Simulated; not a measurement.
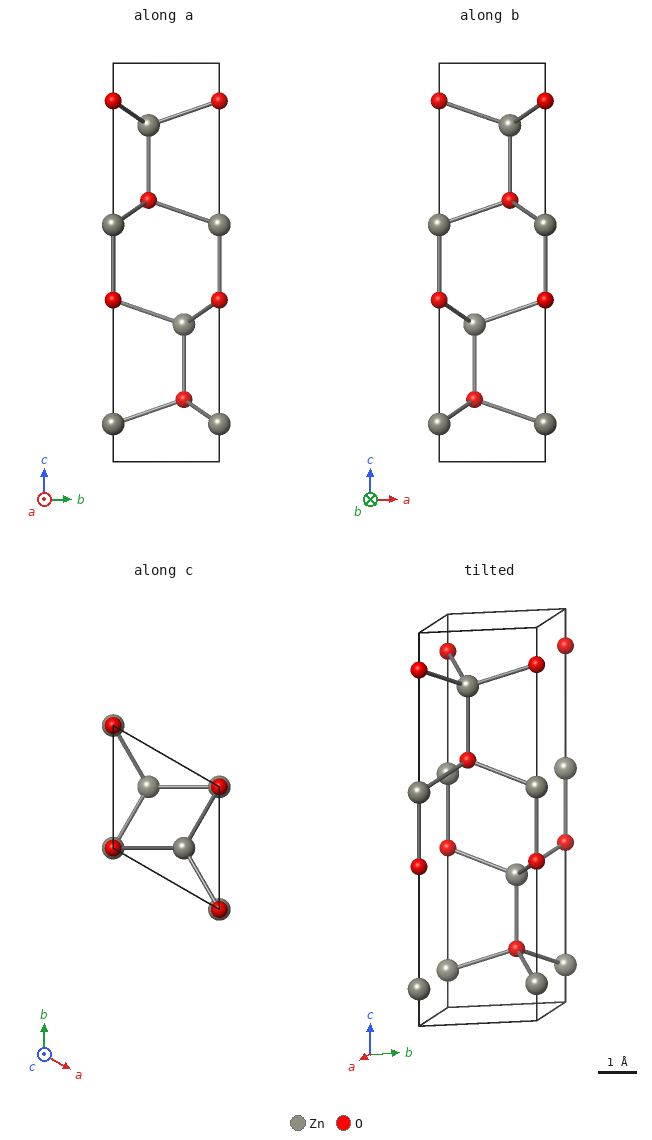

This ball-and-stick model is shown along the a axis, along the b axis, along the c axis and slightly off an axis. Lines trace the edges of the conventional unit cell.

Lattice parameters: a = 3.2718 Å, b = 3.2718 Å, c = 10.6300 Å, α = 90.000°, β = 90.000°, γ = 120.000°.

From the views, write a CIF in P1 with every atom of the cell, with free fractional coordinates to two decimals.

```cif
data_structure
_symmetry_space_group_name_H-M 'P 1'
_symmetry_Int_Tables_number 1
_cell_length_a 3.2718
_cell_length_b 3.2718
_cell_length_c 10.6300
_cell_angle_alpha 90.000
_cell_angle_beta 90.000
_cell_angle_gamma 120.000
_cell_volume 98.55
loop_
_atom_site_label
_atom_site_type_symbol
_atom_site_fract_x
_atom_site_fract_y
_atom_site_fract_z
_atom_site_occupancy
Zn1 Zn 0.6667 0.3333 0.84 1
Zn2 Zn 0.3333 0.6667 0.34 1
Zn3 Zn 0.00 0.00 0.59 1
Zn4 Zn 0.00 0.00 0.09 1
O1 O 0.6667 0.3333 0.66 1
O2 O 0.3333 0.6667 0.16 1
O3 O 0.00 0.00 0.41 1
O4 O 0.00 0.00 0.91 1
```

Origin of the cell: a structure type filled with these elements by a generator (whether the compound takes this form wasn't checked). Earlier steps of the study, as a rule a relaxation of our own, may have changed the cell and positions, so they can lie some per cent off the listed ones. It was run through an electronic-structure code as a DFT input.

Timing: the PBE single point behind this (8 atoms in its input) took 28 s of wall time on 4 threads of AMD EPYC 9R45 (Zen 5), with a peak memory of 0.84 GiB. Launch command: `dft run input.yaml --threads 4 --pin off --max-ram 8192MiB --backend cpu --events-out ev --progress --plain --runs-dir out`. The host was shared with other jobs. The program was a development build.
